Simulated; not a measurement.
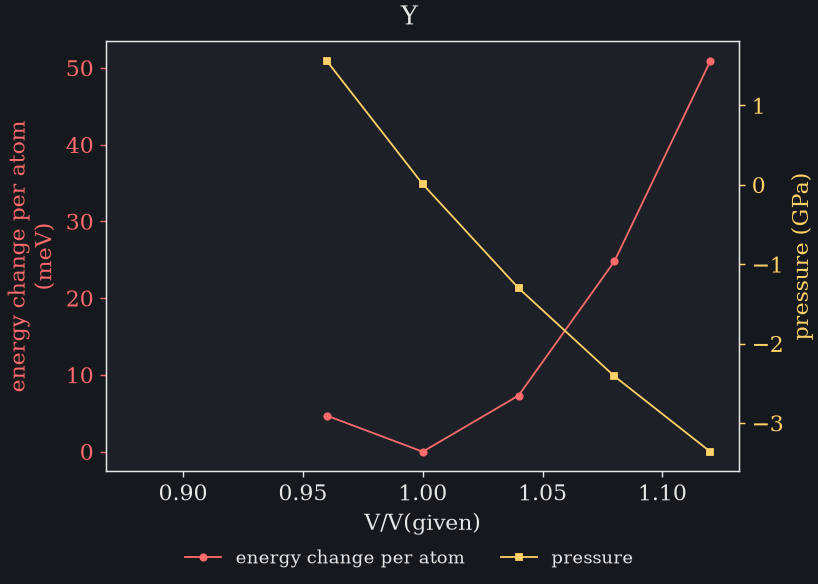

The picture above shows the energy change per atom and pressure against V/V(given) for Y, space group Fm-3m (No. 225).

The given structure:
```yaml
crystal:
  lattice:
    - [0.00000, 2.56971, 2.56971]
    - [2.56971, 0.00000, 2.56971]
    - [2.56971, 2.56971, 0.00000]
  atoms:
    - { symbol: Y, position: [0.00000, 0.00000, 0.00000] }
```

Method: plane-wave DFT, scalar-relativistic PAW made under PBE with cores redone for the functional, no dispersion; the given relaxed cell is scaled uniformly, energy at zero smearing counts from the unscaled cell, pressure at the given Fermi-Dirac smearing is positive in compression. Level: RPBE, no spin polarisation.

```csv
setting,value
wave cutoff,420 eV
smearing width,0.1 eV
k mesh,12×12×12
```

V(given) is 33.94 Å³/atom.

The points at V/V(given) 0.88 and 0.92 are left out of the plot. What values does the calculation give there?

```csv
V/V(given),energy change per atom (meV),pressure (GPa)
0.88,59.68,5.58
0.92,23.67,3.39
```

Cost: 7 timed runs behind this (RPBE equation of state) took 0.59 to 0.9 s of wall time each (median 0.67 s), on 2 threads of Intel Xeon 6975P-C (Granite Rapids). The hosts were shared, so the times are rough. The program was a development build.
